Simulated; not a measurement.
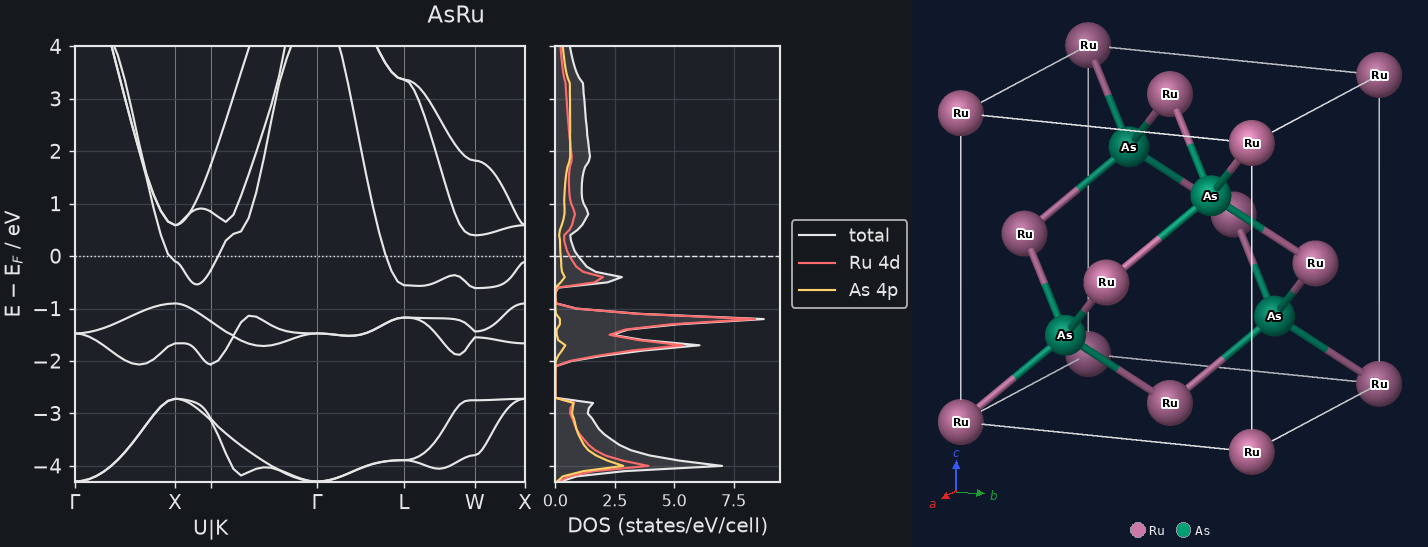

Band structure and density of states, beside the structure. Energies are counted from the Fermi level. The partial curves are projected on Löwdin-orthogonalised atomic shells.

Calculation on AsRu, space group F-43m, 2 atoms in the cell, zincblende type.

Method: DFT r2SCAN, scalar-relativistic, plane waves, PAW, no spin polarisation, 10×10×10 k mesh, 500 eV cutoff, Gaussian smearing of 0.05 eV.

Q: Does this material conduct, going by its bands?

A: A metal: 1 band crosses the Fermi level along this path.

Q: Which levels at X lie nearest to the Fermi level?

A: At X the nearest levels lie 0.10 eV below and 0.59 eV above the Fermi level.

Q: What is the density of states at the Fermi level?

A: The density of states at the Fermi level isn't well fixed here: it changes fast, and within 0.3 eV it runs from 0.66 to 1.7 per eV and cell.

The structure was built from a prototype or by substitution, so it need not be a known phase.

Timing: the r2SCAN single point behind this (2 atoms in its input) took 29 s of wall time on 2 threads of Arm Neoverse V1, with a peak memory of 0.46 GiB. The host was shared, and the program was a development build.
